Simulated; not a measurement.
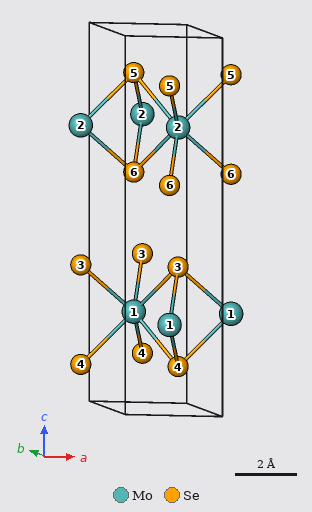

Starting structure of a crystal of MoSe2 (built on the 2H (MoS2) bulk type). A ball-and-stick model of the cell of the calculation, seen slightly off an axis.

Method: DFT, PBE-D4, plane waves, PAW.

The input:
```yaml
crystal:
  lattice:
    - [3.2770510698, 0.0, 0.0]
    - [-1.6385255349, 2.8380094759, 0.0]
    - [0.0, 0.0, 12.7339649206]
  atoms:
    - { symbol: Mo, position: [0.3333333333, 0.6666666667, 0.25] }
    - { symbol: Mo, position: [0.6666666667, 0.3333333333, 0.75] }
    - { symbol: Se, position: [0.6666666667, 0.3333333333, 0.3814561126] }
    - { symbol: Se, position: [0.6666666667, 0.3333333333, 0.1185438874] }
    - { symbol: Se, position: [0.3333333333, 0.6666666667, 0.8814561126] }
    - { symbol: Se, position: [0.3333333333, 0.6666666667, 0.6185438874] }
kpoints:
  mp_grid: { grid: [12, 12, 2] }
hamiltonian:
  xc: pbe
  dispersion: d4
scf:
  occupations: { method: fermi_dirac, width: 0.02 }
relax:
  f_tol: 0.005
  cell: {}
```

Run as
```bash
dft run input.yaml --threads 8 --pin off --max-ram 12902MiB --backend cpu --events-out ev --progress --plain --runs-dir out
```

Where does the relaxation end?

Answer. The largest moves relative to the cell, 0.010 Å, are those of Se3, Se4, Se5 and Se6. Se6 goes along +c. Mo stays in place. The drawn cell changes as follows: a = b 3.277 → 3.281 Å (+0.1 %), c 12.734 → 12.802 Å (+0.5 %); the volume changes by +0.8 %. The space group stays P6_3/mmc (No. 194). The energy falls by 0.2 meV per atom in 2 accepted moves (4 points after the start). Largest force component: 0.0018 eV/Å at the start, 0.0035 eV/Å at the end. The pressure goes from 0.34 to 0.01 GPa. The line search rejected the trial step at point 1 of the run, counted from 0. At 1 point the geometry stayed and the basis and grid were re-selected for the new cell (energy shift of less than 0.05 meV per atom at most each time). The run took 7.4 s on 8 threads of Intel(R) Xeon(R) Platinum 8488C (Sapphire Rapids), on a shared host, peak memory 0.83 GiB.

The structure at the end:

```
CELL_PARAMETERS angstrom
3.28110 0.00000 0.00000
-1.64055 2.84152 0.00000
0.00000 0.00000 12.80186
ATOMIC_POSITIONS crystal
Mo 0.33333 0.66667 0.25000
Mo 0.66667 0.33333 0.75000
Se 0.66667 0.33333 0.38071
Se 0.66667 0.33333 0.11929
Se 0.33333 0.66667 0.88071
Se 0.33333 0.66667 0.61929
```
